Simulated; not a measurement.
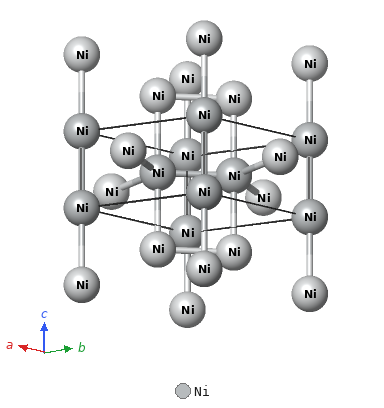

Drawn in the ball-and-stick manner and seen from a general direction. The frame is the conventional unit cell; atoms at its boundary are shown with their periodic copies. Atoms of adjacent cells appear where they bond to atoms in the box, in fainter colours.

Write a short crystallographic description.

The element is nickel. It is primitive hexagonal, space group P6/mmm (No. 191). The structure is of the kind named ω phase (AlB₂-like). The cell holds three atoms. With the bonds drawn, the coordination numbers are Ni 2 to 5 (mean 4.0). Some metal-metal contacts may not be counted.

The structure comes from a textbook structure type filled with this element (whether it is the usual form wasn't checked). What is shown is the relaxed result from DFT r2SCAN, scalar-relativistic, plane waves, PAW.

Time and hardware: the r2SCAN cell relaxation behind this (3 atoms in its input) took 4.3 min of wall time on one thread (processor not recorded). The program was a development build.
